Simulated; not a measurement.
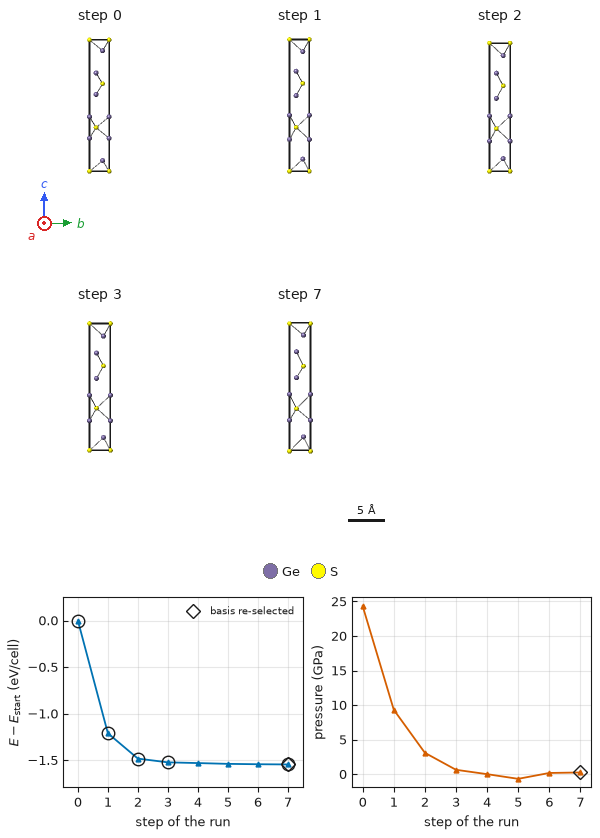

Frames of a relaxation of crystalline Ge2S (built on the 3R molybdenite_160 type) (coarse preliminary run), marked on the history of the run. The picture is a ball-and-stick view of the conventional cell (3 times the calculation's cell), seen along the a axis. Lengths and directions refer to the drawn axes.

Case: 3R molybdenite type (R3m, No. 160).

Method: DFT PBE, scalar-relativistic, plane waves, PAW. Settings: plane-wave cutoff 420 eV; k-point mesh 6 × 6 × 6; occupations gaussian; smearing width 0.1 eV; no spin polarisation; cell and atoms relaxed; force threshold 0.04 eV/Å; at most 70 steps.

Question: Describe the path.

Answer: The energy falls by 1.545 eV per cell of the calculation in 6 accepted moves (7 points after the start). The largest force component goes from 4.1 to 0.014 eV/Å. Pressure: 24.32 GPa at the start and 0.25 GPa at the end. At 1 point the geometry stayed and the basis and grid were re-selected for the new cell (energy shift of 2.2 meV per cell of the calculation at most each time). The atom that moves furthest relative to the cell is a Ge atom (0.43 Å along +c). Largest moves by element: Ge 0.43 Å, S 0.14 Å. The drawn cell changes as follows: a = b 3.158 → 3.376 Å (+6.9 %), c 18.339 → 17.818 Å (−2.8 %); the volume changes by +11.0 %. Some distances before and after: Ge–S 2.361 → 2.808 Å, Ge–S 2.360 → 2.527 Å. Bond angles that change, for instance: Ge–S–Ge 84.0° → 73.9°, S–Ge–S 84.0° → 73.9°, Ge–S–Ge 78.9° → 85.6°. The space group stays R3m (No. 160). The run took 60 s on 1 thread of Arm Neoverse N1 (shared host), peak memory 0.35 GiB. Energy changes below include the shifts from bases selected anew. From step 0 to 1: Ge atoms move most (0.19 Å), volume +2.9 %, energy −1.211 eV per cell of the calculation. From step 1 to 2: a Ge atom moves most (0.10 Å), volume +4.1 %, energy −0.272 eV per cell of the calculation. From step 2 to 3: a Ge atom moves most (0.04 Å), volume +2.6 %, energy −40.4 meV per cell of the calculation. From step 3 to 7: the S atom moves most (0.12 Å), volume +1.0 %, energy −22.4 meV per cell of the calculation.
